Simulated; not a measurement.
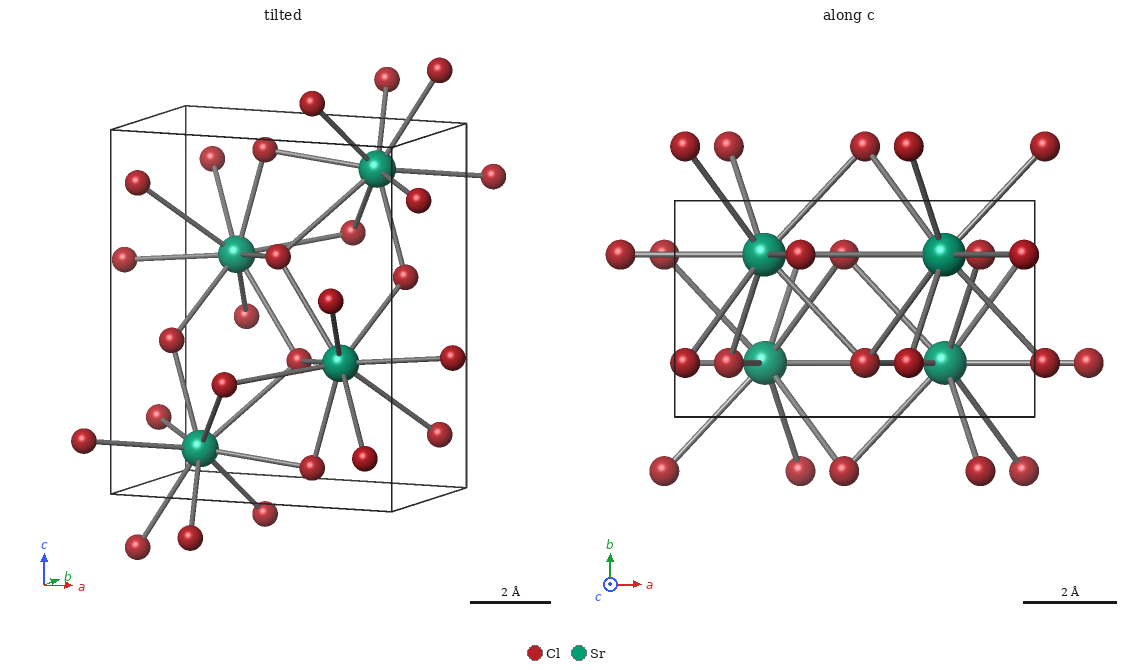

Ball-and-stick drawing of the structure, looking slightly off an axis and along the c axis. The conventional unit cell is drawn as a box. A few atoms beyond the faces are included. Cell: a = 7.76 Å, b = 4.67 Å, c = 9.30 Å, α = 90.00°, β = 90.00°, γ = 90.00°.

The geometry is that of a generated cell, made by putting these elements into a known structure type (the compound may or may not exist in this form), without relaxation. A calculation with the program used it as input.

State composition, symmetry and coordination.

Answer. The solid is SrCl2. The atoms follow space group Pnma (No. 62); the Bravais lattice is primitive orthorhombic. The cell comprises 4 formula units: 4 Sr, 8 Cl. About every Sr there are nine Cl at about 2.8 to 3.5 Å. Cl takes two kinds of site: 4c with four Sr in a distorted tetrahedral arrangement at about 2.8 to 3.1 Å; 4c with five Sr at about 3.1 to 3.5 Å. The bonds build a three-dimensional framework.

The calculation used DFT, PAW plane waves, r2SCAN, with a plane-wave cutoff of 500 eV, a 4×6×3 sampling of the Brillouin zone, Fermi-Dirac smearing of 0.043 eV, no spin polarisation.

Classify it as metallic or gapped, with the value.

Answer. An insulator at this level, with a gap of 5.77 eV on the k-mesh.

What charge does Bader's analysis assign to each element?

Answer. Sr +1.68 e; Cl -0.84 e.

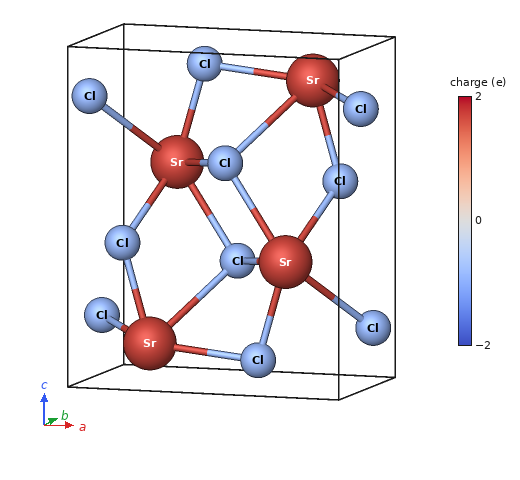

The atoms coloured by those charges. The run's cell of 12 atoms is drawn.

Does this geometry sit at a stationary point of the energy?

Answer. No. The largest force is 0.72 eV/Å, on Cl. The pressure is -2.5 GPa, so the cell would contract.

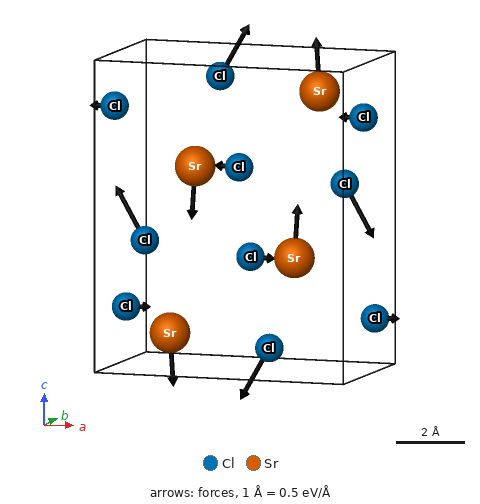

The forces as arrows. The run's cell of 12 atoms is drawn.

Time and hardware: the run behind this (12 atoms in its input) needed 2.8 min (wall time) on one thread (processor not recorded). The program was a development build.
